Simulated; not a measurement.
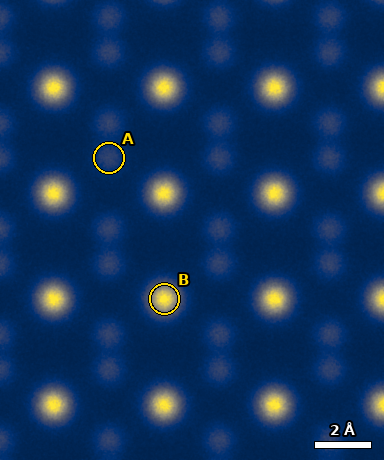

HAADF-like image of ThGe2 (P6/mmm, No. 191) along [100]. Simulated incoherent Z contrast: every atom adds Z^1.7 spread by a probe of 0.85 Å full width; channelling and multiple scattering are left out. The probe carries 25 % of its weight in a tail 2.5 times as wide. Shot noise was added. Structure used: the end point of a relaxation at fixed volume with DFT PBE, scalar-relativistic, plane waves, PAW; the starting structure was generated, so it need not be a known form of this composition.

```yaml
crystal:
  lattice:
    - [4.45150, 0.00000, 0.00000]
    - [-2.22575, 3.85511, 0.00000]
    - [0.00000, 0.00000, 4.02531]
  atoms:
    - { symbol: Th, position: [0.00000, 0.00000, 0.00000] }
    - { symbol: Ge, position: [0.33333, 0.66667, 0.50000] }
    - { symbol: Ge, position: [0.66667, 0.33333, 0.50000] }
```

**What lies under each ring?**

A: Ge (1 Ge per 4.45 Å along the beam; about 15 % of the brightest peak). B: Th (1 Th per 4.45 Å along the beam; the brightest kind). Brightness is counted from the darkest point of the image.

A run of the PBE fixed-volume relaxation behind this (3 atoms in its input) took 13 s of wall time on 2 threads of Intel Xeon Platinum 8259CL (Skylake/Cascade Lake), with a peak memory of 0.49 GiB. The host was shared with other jobs. The program was a development build.
